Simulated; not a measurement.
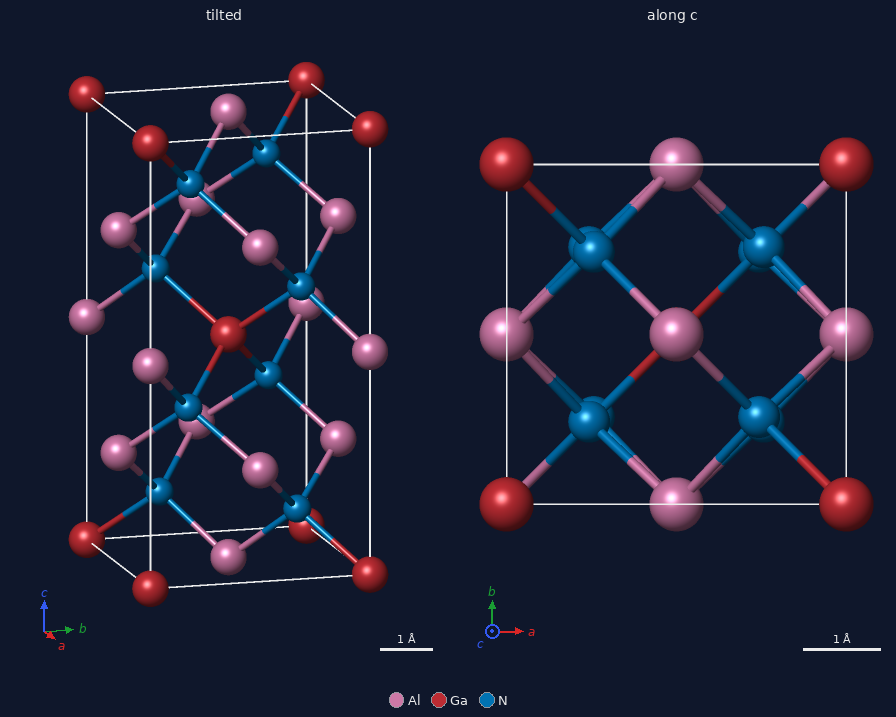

This ball-and-stick model is shown slightly off an axis and along the c axis. The parallelepiped is the conventional unit cell. Cell: a = 4.44 Å, b = 4.44 Å, c = 8.87 Å, α = 90.00°, β = 90.00°, γ = 90.00°.

Its origin is a structure type filled with these elements by a generator (whether the compound takes this form wasn't checked). Earlier steps of the study may have refined or changed the cell and positions. It was the input of a calculation with the program.

### Characterise what is shown.

It has the composition Al3GaN4. Space group I-42m (No. 121), lattice body-centred tetragonal. Cell content: 6 Al, 2 Ga, 8 N, that is 2 formula units. Al is linked to four N in a tetrahedral arrangement at about 1.9 Å. The Ga atoms are each bonded to four N in a tetrahedral arrangement at about 2.0 Å. Each N has three Al and one Ga in a tetrahedral arrangement (about 1.9 Å to Al, 2.0 Å to Ga). The bonds build a three-dimensional framework.

Setup: DFT PBE, scalar-relativistic, plane waves, PAW; a basis cut at 420 eV, k-points about 0.25 Å⁻¹ apart, Gaussian smearing of 0.02 eV, no spin polarisation.

### Is it conducting or gapped at this level?

An insulator at this level, with a gap of 3.30 eV, direct.

### State the Bader charges by element.

Al +2.42 e; Ga +1.51 e; N -2.20 e.

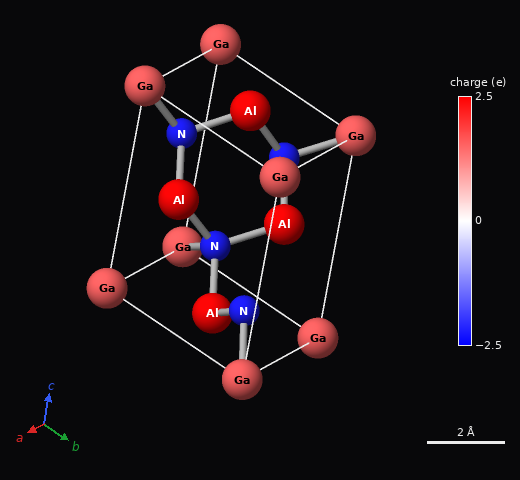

The atoms coloured by those charges. The run's cell of 8 atoms is drawn in a reduced setting, so axes and origin can differ from the first picture.

### Has the structure come to rest?

Yes. All forces vanish to within 0.01 eV/Å. The pressure is 0.0 GPa, close to zero.

Run time: the PBE single point behind this (8 atoms in its input) took 3.5 min of wall time on one thread of Intel Xeon at 2.7 GHz, with a peak memory of 0.63 GiB. The command was `dft run input.yaml --threads 1 --pin off --max-ram 2560MiB --backend cpu --events-out ev --progress --plain --runs-dir out`. The host was shared, and the program was a development build.
